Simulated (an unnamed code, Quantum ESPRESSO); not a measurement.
# Gate doping of H-CC-Cl chair, 1 layer, part 2 of 8

How rigid are the bands of H-CC-Cl chair, 1 layer under field-effect doping?

Quantum ESPRESSO 7.5; plane-wave DFT, PBE, GBRV ultrasoft pseudopotentials; geometry by the unnamed code with PAW datasets.

So far: Starting point; Geometry from the unnamed code.

### Step 3. SCF with pw.x: neutral sheet, no gate

The neutral sheet is the reference for densities and bands.

Level of this step: plane-wave DFT, PBE, GBRV ultrasoft pseudopotentials (Quantum ESPRESSO 7.5).

Input file g0.in:

```
&control
  prefix = 'g0'
  outdir = './out'
  pseudo_dir = './pseudo'
  calculation = 'scf'
  tprnfor = .true.
  tefield = .true.
  dipfield = .true.
/
&system
  ibrav = 0
  nat = 4
  ntyp = 3
  ecutwfc = 40
  ecutrho = 200
  occupations = 'smearing'
  smearing = 'fd'
  degauss = 0.004
  edir = 3
  emaxpos = 0.216737
  eopreg = 0.01
  eamp = 0.0
  nbnd = 14
/
&electrons
  conv_thr = 1e-07
  mixing_beta = 0.4
  electron_maxstep = 120
  mixing_mode = 'local-TF'
/
ATOMIC_SPECIES
  Cl  35.4500  cl_pbe_v1.4.uspp.F.UPF
  C   12.0110  c_pbe_v1.2.uspp.F.UPF
  H   1.0080  h_pbe_v1.4.uspp.F.UPF
CELL_PARAMETERS angstrom
  2.75991045959236 0.00000000000000 0.00000000000000
  -1.37995522979618 2.39015257017737 0.00000000000000
  0.00000000000000 0.00000000000000 25.35666666670000
ATOMIC_POSITIONS crystal
  Cl  0.666666666667 0.333333333333 0.434681394314
  C   0.666666666667 0.333333333333 0.504222387655
  C   0.333333333333 0.666666666667 0.522752951209
  H   0.333333333333 0.666666666667 0.566343792722
K_POINTS automatic
  18 18 1 0 0 0
```

Command:

```
$ OMP_NUM_THREADS=1 mpirun -n 4 pw.x -nk 4 -in g0.in > g0.out
```

The program printed:

```text
Program PWSCF v.7.5 starts
[citation notice left out]

     Parallel version (MPI & OpenMP), running on       4 processor cores
     Number of MPI processes:                 4
     Threads/MPI process:                     1

     MPI processes distributed on     1 nodes
[...]
Current dimensions of program PWSCF are:
     Max number of different atomic species (ntypx) = 10
     Max number of k-points (npk) =  40000
     Max angular momentum in pseudopotentials (lmaxx) =  4
     Presently no symmetry can be used with electric field

     K-points division:     npool     =       4
     Subspace diagonalization in iterative solution of the eigenvalue problem:
     a serial algorithm will be used

     G-vector sticks info
     --------------------
     sticks:   dense  smooth     PW     G-vecs:    dense   smooth      PW
     Sum         379     301    109                54065    38725    8203

     Using Slab Decomposition

     bravais-lattice index     =            0
     lattice parameter (alat)  =       5.2155  a.u.
     unit-cell volume          =    1128.7802 (a.u.)^3
     number of atoms/cell      =            4
     number of atomic types    =            3
     number of electrons       =        16.00
     number of Kohn-Sham states=           14
     kinetic-energy cutoff     =      40.0000  Ry
     charge density cutoff     =     200.0000  Ry
     scf convergence threshold =      1.0E-07
     mixing beta               =       0.4000
     number of iterations used =            8  local-TF  mixing
     Exchange-correlation=  SLA  PW   PBX  PBC
                           (   1   4   3   4   0   0   0)

     celldm(1)=   5.215475  celldm(2)=   0.000000  celldm(3)=   0.000000
     celldm(4)=   0.000000  celldm(5)=   0.000000  celldm(6)=   0.000000

     crystal axes: (cart. coord. in units of alat)
               a(1) = (   1.000000   0.000000   0.000000 )
               a(2) = (  -0.500000   0.866025   0.000000 )
               a(3) = (   0.000000   0.000000   9.187496 )

     reciprocal axes: (cart. coord. in units 2 pi/alat)
               b(1) = (  1.000000  0.577350 -0.000000 )
               b(2) = (  0.000000  1.154701  0.000000 )
               b(3) = (  0.000000 -0.000000  0.108844 )

     PseudoPot. # 1 for Cl read from file:
     ./pseudo/cl_pbe_v1.4.uspp.F.UPF
     Pseudo is Ultrasoft + core correction, Zval =  7.0
     Generated by new atomic code, or converted to UPF format
     Using radial grid of  909 points,  6 beta functions with:
                l(1) =   0
                l(2) =   0
                l(3) =   1
                l(4) =   1
                l(5) =   2
                l(6) =   2
     Q(r) pseudized with  8 coefficients,  rinner =    1.300   1.300   1.300
                                                       1.300   1.300

     PseudoPot. # 2 for C  read from file:
     ./pseudo/c_pbe_v1.2.uspp.F.UPF
     Pseudo is Ultrasoft + core correction, Zval =  4.0
     Generated by new atomic code, or converted to UPF format
     Using radial grid of  721 points,  4 beta functions with:
                l(1) =   0
                l(2) =   0
                l(3) =   1
                l(4) =   1
     Q(r) pseudized with  8 coefficients,  rinner =    1.100   1.100   1.100

     PseudoPot. # 3 for H  read from file:
     ./pseudo/h_pbe_v1.4.uspp.F.UPF
     Pseudo is Ultrasoft, Zval =  1.0
     Generated by new atomic code, or converted to UPF format
     Using radial grid of  615 points,  2 beta functions with:
                l(1) =   0
                l(2) =   0
     Q(r) pseudized with  8 coefficients,  rinner =    0.700

     atomic species   valence    mass     pseudopotential
     Cl                7.00    35.45000     Cl( 1.00)
     C                 4.00    12.01100     C ( 1.00)
     H                 1.00     1.00800     H ( 1.00)

     No symmetry found

   Cartesian axes

     site n.     atom                  positions (alat units)
         1        Cl     tau(   1) = (   0.5000000   0.2886751   3.9936336  )
         2        C      tau(   2) = (   0.5000000   0.2886751   4.6325412  )
         3        C      tau(   3) = (  -0.0000000   0.5773503   4.8027907  )
         4        H      tau(   4) = (  -0.0000000   0.5773503   5.2032814  )

     number of k points=   164  Fermi-Dirac smearing, width (Ry)=  0.0040

     Number of k-points >= 100: set verbosity='high' to print them.

     Dense  grid:    54065 G-vectors     FFT dimensions: (  24,  24, 216)

     Smooth grid:    38725 G-vectors     FFT dimensions: (  24,  24, 200)

     Initial potential from superposition of free atoms

     starting charge      15.9999, renormalised to      16.0000

     negative rho (up, down):  1.547E-02 0.000E+00

     Adding external electric field

     Computed dipole along edir(3) :
        Dipole                0.0001 Ry au,          0.0004 Debye
        Dipole field          0.0000 Ry au,

        Potential amp.       -0.0001 Ry
        Total length         47.4380 bohr

     Starting wfcs are   13 randomized atomic wfcs +    1 random wfcs

     Self-consistent Calculation

     iteration #  1     ecut=    40.00 Ry     beta= 0.40
     Davidson diagonalization with overlap
     ethr =  1.00E-02,  avg # of iterations =  7.4

     negative rho (up, down):  1.536E-02 0.000E+00

     Adding external electric field

     Computed dipole along edir(3) :
        Dipole               -0.0280 Ry au,         -0.0712 Debye
        Dipole field         -0.0003 Ry au,

        Potential amp.        0.0296 Ry
        Total length         47.4380 bohr

     total energy              =     -57.34161256 Ry
     estimated scf accuracy    <       0.20597242 Ry

     iteration #  2     ecut=    40.00 Ry     beta= 0.40
[...]
negative rho (up, down):  1.566E-02 0.000E+00

[...]
Dipole               -0.0973 Ry au,         -0.2474 Debye
[...]
total energy              =     -57.30747891 Ry
     estimated scf accuracy    <       0.10485748 Ry

     iteration #  3     ecut=    40.00 Ry     beta= 0.40
[...]
negative rho (up, down):  1.530E-02 0.000E+00

[...]
Dipole               -0.0444 Ry au,         -0.1129 Debye
[...]
total energy              =     -57.31007757 Ry
     estimated scf accuracy    <       0.00224662 Ry

     iteration #  9     ecut=    40.00 Ry     beta= 0.40
[...]
negative rho (up, down):  1.836E-02 0.000E+00

[...]
Dipole                0.0695 Ry au,          0.1767 Debye
[...]
total energy              =     -57.30926281 Ry
     estimated scf accuracy    <       0.00153652 Ry

     iteration # 10     ecut=    40.00 Ry     beta= 0.40
[...]
negative rho (up, down):  1.830E-02 0.000E+00

[...]
Dipole                0.0843 Ry au,          0.2142 Debye
[...]
total energy              =     -57.30921080 Ry
     estimated scf accuracy    <       0.00073261 Ry

     iteration # 11     ecut=    40.00 Ry     beta= 0.40
[...]
negative rho (up, down):  2.017E-02 0.000E+00

[...]
Dipole                0.1182 Ry au,          0.3004 Debye
[...]
total energy              =     -57.30924265 Ry
     estimated scf accuracy    <       0.00030317 Ry

     iteration # 12     ecut=    40.00 Ry     beta= 0.40
[...]
negative rho (up, down):  1.784E-02 0.000E+00

[...]
Dipole                0.0924 Ry au,          0.2350 Debye
[...]
total energy              =     -57.30914856 Ry
     estimated scf accuracy    <       0.00026749 Ry

     iteration # 13     ecut=    40.00 Ry     beta= 0.40
[...]
negative rho (up, down):  2.319E-02 0.000E+00

[...]
Dipole                0.1987 Ry au,          0.5050 Debye
[...]
total energy              =     -57.30948724 Ry
     estimated scf accuracy    <       0.00012034 Ry

     iteration # 14     ecut=    40.00 Ry     beta= 0.40
[...]
negative rho (up, down):  1.473E-02 0.000E+00

[...]
Dipole                0.0462 Ry au,          0.1173 Debye
[...]
total energy              =     -57.29911462 Ry
     estimated scf accuracy    <       0.06290119 Ry

[...]
iteration # 20     ecut=    40.00 Ry     beta= 0.40
[...]
negative rho (up, down):  1.474E-02 0.000E+00

[...]
Dipole                0.1122 Ry au,          0.2852 Debye
[...]
total energy              =     -57.30913692 Ry
     estimated scf accuracy    <       0.00015556 Ry

     iteration # 21     ecut=    40.00 Ry     beta= 0.40
[...]
negative rho (up, down):  1.475E-02 0.000E+00

[...]
Dipole                0.1148 Ry au,          0.2918 Debye
[...]
total energy              =     -57.30913567 Ry
     estimated scf accuracy    <       0.00006345 Ry

     iteration # 22     ecut=    40.00 Ry     beta= 0.40
[...]
negative rho (up, down):  1.476E-02 0.000E+00

[...]
Dipole                0.1218 Ry au,          0.3097 Debye
[...]
total energy              =     -57.30913236 Ry
     estimated scf accuracy    <       0.00005096 Ry

     iteration # 23     ecut=    40.00 Ry     beta= 0.40
[...]
negative rho (up, down):  1.488E-02 0.000E+00

[...]
Dipole                0.1405 Ry au,          0.3572 Debye
[...]
total energy              =     -57.30913512 Ry
     estimated scf accuracy    <       0.00002737 Ry

     iteration # 24     ecut=    40.00 Ry     beta= 0.40
[...]
negative rho (up, down):  1.491E-02 0.000E+00

[...]
Dipole                0.1422 Ry au,          0.3614 Debye
[...]
total energy              =     -57.30913785 Ry
     estimated scf accuracy    <       0.00000022 Ry

     iteration # 25     ecut=    40.00 Ry     beta= 0.40
[...]
negative rho (up, down):  1.489E-02 0.000E+00

[...]
Dipole                0.1417 Ry au,          0.3601 Debye
[...]
total energy              =     -57.30913815 Ry
     estimated scf accuracy    <       0.00000057 Ry

     iteration # 26     ecut=    40.00 Ry     beta= 0.40
[...]
negative rho (up, down):  1.487E-02 0.000E+00

[...]
Dipole                0.1413 Ry au,          0.3592 Debye
[...]
total energy              =     -57.30913817 Ry
     estimated scf accuracy    <       0.00000014 Ry

     iteration # 27     ecut=    40.00 Ry     beta= 0.40
[...]
negative rho (up, down):  1.487E-02 0.000E+00

[...]
Dipole                0.1409 Ry au,          0.3581 Debye
[...]
End of self-consistent calculation

     Number of k-points >= 100: set verbosity='high' to print the bands.

     the Fermi energy is     0.7100 ev

!    total energy              =     -57.30913818 Ry
     estimated scf accuracy    <       0.00000003 Ry
     smearing contrib. (-TS)   =      -0.00000996 Ry
     internal energy E=F+TS    =     -57.30912822 Ry

     The total energy is F=E-TS. E is the sum of the following terms:
     one-electron contribution =    -755.67367296 Ry
     hartree contribution      =     381.35766181 Ry
     xc contribution           =     -17.33050454 Ry
     ewald contribution        =     334.33716652 Ry
     electric field correction =       0.00022095 Ry

     convergence has been achieved in  27 iterations

     negative rho (up, down):  1.487E-02 0.000E+00

     Forces acting on atoms (cartesian axes, Ry/au):

     atom    1 type  1   force =    -0.00000004   -0.00000002   -0.00001586
     atom    2 type  2   force =    -0.00000002   -0.00000001    0.00004867
     atom    3 type  2   force =     0.00000010    0.00000003   -0.00533977
     atom    4 type  3   force =    -0.00000003    0.00000000    0.00530696

     Total force =     0.007529     Total SCF correction =     0.000543

[...]
=------------------------------------------------------------------------------=
   JOB DONE.
=------------------------------------------------------------------------------=
[key lines of the parts left out:]
Dipole field          0.0016 Ry au,
```

Read from the output:

| Quantity | Value |
| --- | --- |
| free energy | -779.7305 eV |
| energy at zero smearing | -779.7305 eV |
| Fermi energy | 0.71 eV |
| dipole along the normal | 0.07455 e·Å |
| valence top, on the run's zero | 0.4334 eV |
| conduction bottom, on the run's zero | 0.9538 eV |
| gap by band count | 0.5203 eV |

The run needed 27 iterations to bring the estimated error under 1e-07 Ry.

### Step 4. Density by pp.x

plot_num = 0 writes the valence density.

Input file g0.rho.in:

```
&inputpp
  prefix = 'g0'
  outdir = './out'
  filplot = 'g0.rho.dat'
  plot_num = 0
/
```

Command:

```
$ OMP_NUM_THREADS=1 mpirun -n 4 pp.x -in g0.rho.in > g0.rho.out
```

The program printed:

```text
[banner, memory and clock lines left out]
Program POST-PROC v.7.5 starts

          URL

     ./out/g0.save/

     IMPORTANT: XC functional enforced from input :
     Exchange-correlation= PBE
                           (   1   4   3   4   0   0   0)
     Any further DFT definition will be discarded
     Please, verify this is what you really want

     negative rho (up, down):  1.487E-02 0.000E+00

     Adding external electric field

     Computed dipole along edir(3) :
        Dipole                0.1409 Ry au,          0.3581 Debye
        Dipole field          0.0016 Ry au,

        Potential amp.       -0.1488 Ry
        Total length         47.4380 bohr

     Calling punch_plot, plot_num =   0
     Writing data to file  g0.rho.dat
     Message from routine chdens:
     namelist plot not found or invalid, exiting
```

Read from the output:

| Property | Result |
| --- | --- |
| electrons by integration | 16.00 e |

Mean over planes. The valence density, planar mean by z:

| z (Å) | valence density, planar mean (e/Å³) |
| --- | --- |
| 8 | 7.4e-5 |
| 9 | 0.00286 |
| 10 | 0.121 |
| 11 | 0.728 |
| 12 | 0.320 |
| 13 | 0.912 |
| 14 | 0.299 |
| 15 | 0.0363 |
| 16 | 0.00155 |
| 17 | 9.4e-5 |
| 18 | 1.0e-5 |

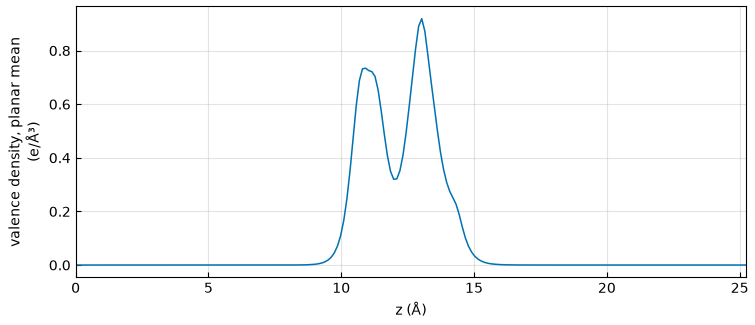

Valence density, planar mean against z.

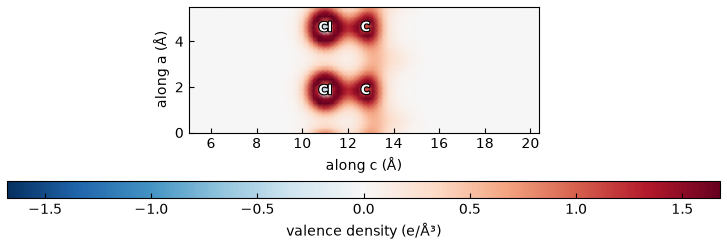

Valence density in the ca plane at fractional y = 0.333, with atoms of Cl and C within 0.2 Å of it. It is the smooth field of the valence electrons, not physical close to the nuclei. The far vacuum is left out of the map.

### Step 5. Electrostatic potential

The neutral sheet's potential is written as the reference.

Input file g0.pot.in:

```
&inputpp
  prefix = 'g0'
  outdir = './out'
  filplot = 'g0.pot.dat'
  plot_num = 11
/
```

Command:

```
$ OMP_NUM_THREADS=1 mpirun -n 4 pp.x -in g0.pot.in > g0.pot.out
```

(Part 2 of 8 ends here.)

[Logs are printed without paths, hosts, clocks, repeated set-up lines and the standing remarks that a program may print on its own settings, such as how far it seeks lower states.]

[Hosts, paths, dates, database ids (printed as entryN), source tags and the programs' standing remarks are cut or masked in the printed files.]

[Maps of the electrostatic potential energy from the unnamed code leave out the sawtooth potential of an applied field or a dipole correction, so their vacuum need not be flat; planar profiles and work functions include it.]
